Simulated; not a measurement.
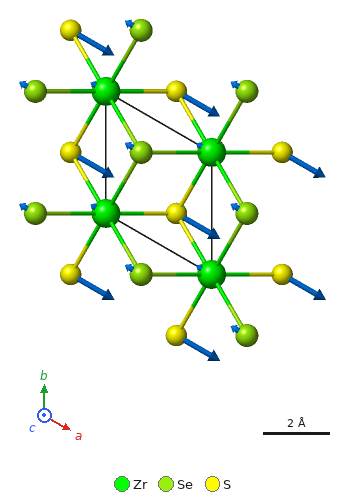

Normal modes of a free-standing layer of ZrSeS (a generated structure), at the zone centre. The optical levels lie at 107 (×2), 213 (×2), 222, 310 cm⁻¹. One mode is drawn. Displacements are drawn as blue arrows; their common scale and sign are arbitrary. A ball-and-stick model of the cell of the calculation, outlined in the plane, without the vacuum, seen along the c axis.

These are results of an electronic-structure code, DFT PBE, scalar-relativistic, plane waves, PAW, not measurements. Set-up: plane-wave cutoff 420 eV; k-point mesh 9 × 9 × 1; occupations fixed; no spin polarisation.

Frequencies are those without the non-analytic (LO–TO) term.

To which level does it belong?

The level at 213 cm⁻¹. This is the E mode (doubly degenerate; one member of the set is drawn), optical level 2 of 4, counted from below, infrared- and Raman-active by symmetry. The S sublattice moves against the Se and Zr sublattices, along a of the drawn cell; the kinetic energy is shared as S 84 %, Se 11 %, Zr 5 %.

Cost: the PBE phonon run behind this took 3.1 min on one thread of Arm Neoverse V1, with a peak memory of 1.1 GiB. Launch command: `dft run input.yaml --threads 1 --pin off --max-ram 2048MiB --backend cpu --events-out ev --progress --plain --runs-dir out`. The host was shared, so the time is rough. The program was a development build.
